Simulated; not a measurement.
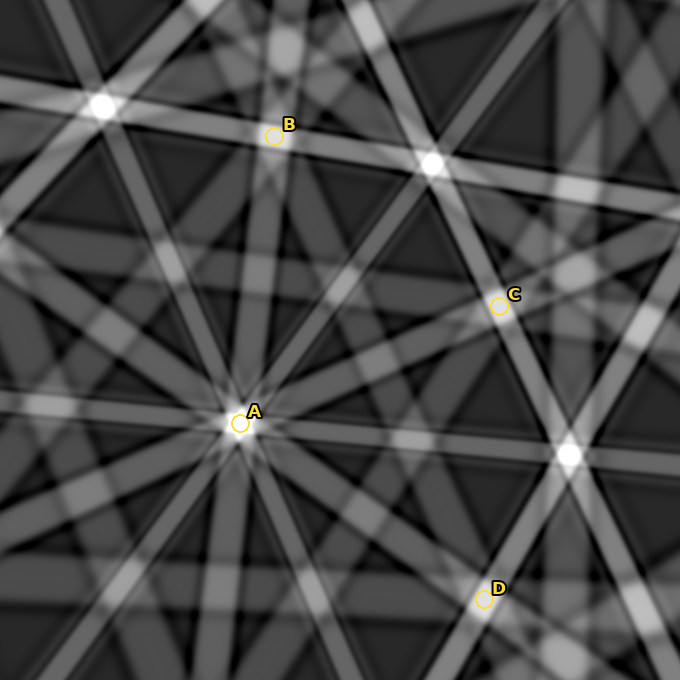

Simulated Kikuchi (electron backscatter) pattern at 30 kV: kinematic bands of width 2θ(Bragg) in gnomonic projection, seen from the camera side; the frame spans ±31° from its centre. Crystal: Ir, space group P6_3/mmc (No. 194), a = 2.719 Å, c = 4.413 Å (hexagonal axes). Structure: coordinates from a relaxation with DFT, PBEsol, plane waves (420 eV) with PAW, scalar-relativistic; the starting structure was generated, so it need not be a known form of this composition.

Pole A is [001] and pole B is [1-12].

### Index the poles C and D.

C is [-1-22], 28.1° from A and 27.2° from B. D is [-2-12], 28.1° from A and 48.1° from B.

### Which band joins A and B, and how wide is it?

It comes from the planes common to both zones. The strongest order is 1 1 0 with d = 1.360 Å, so the band is 2θ = 2.9° wide (λ = 0.0698 Å).

Timing: the PBEsol relaxation behind this (2 atoms in its input) needed 6.8 s of wall time on 2 threads of Arm Neoverse V1. The host was shared, so the time is rough. The program was a development build.
